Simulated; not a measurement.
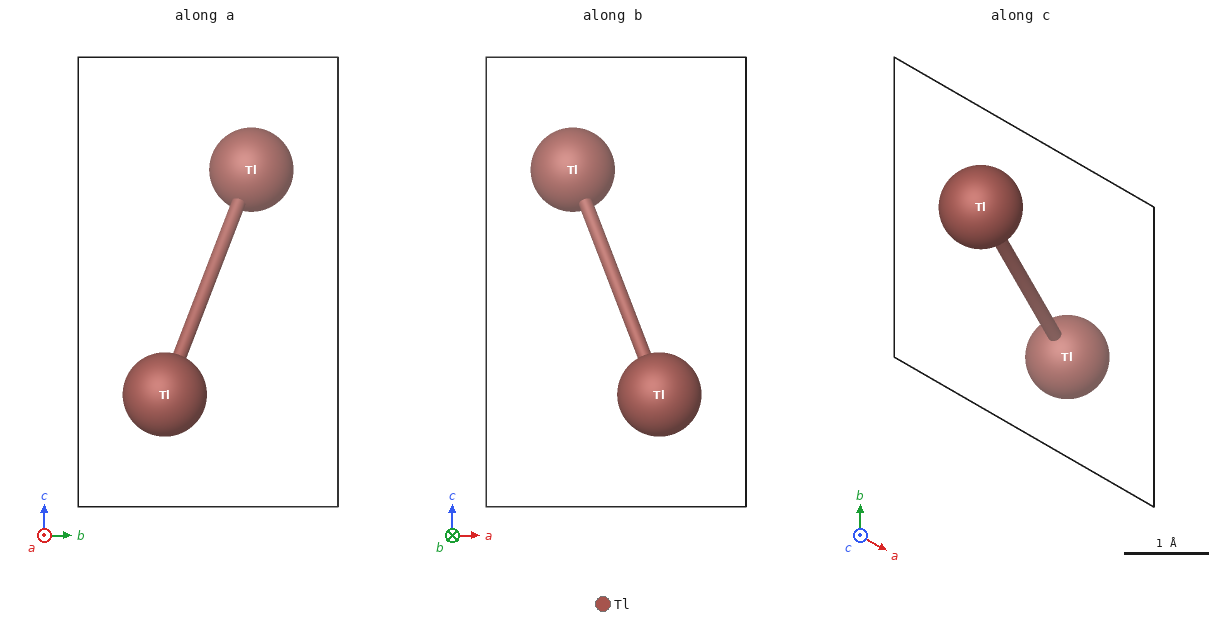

Crystal structure, ball-and-stick style, seen along the a axis, along the b axis and along the c axis. One conventional unit cell is framed, with atoms on its boundary repeated.

Lattice parameters: a = 3.6097 Å, b = 3.6097 Å, c = 5.4117 Å, α = 90.000°, β = 90.000°, γ = 120.000°.

**Give the structure in the form of a CIF in P1 with every atom of the cell.**

```cif
data_structure
_symmetry_space_group_name_H-M 'P 1'
_symmetry_Int_Tables_number 1
_cell_length_a 3.6097
_cell_length_b 3.6097
_cell_length_c 5.4117
_cell_angle_alpha 90.000
_cell_angle_beta 90.000
_cell_angle_gamma 120.000
_cell_volume 61.07
loop_
_atom_site_label
_atom_site_type_symbol
_atom_site_fract_x
_atom_site_fract_y
_atom_site_fract_z
_atom_site_occupancy
Tl1 Tl 0.3333 0.6667 0.7500 1
Tl2 Tl 0.6667 0.3333 0.2500 1
```

Provenance: the standard structure of this element. The cell was then set to another volume. It was relaxed at fixed volume with DFT r2SCAN, scalar-relativistic, plane waves, PAW.

Cost: a run of the r2SCAN fixed-volume relaxation behind this (2 atoms in its input) needed 13 s (wall time) on 2 threads (processor not recorded). The program was a development build.
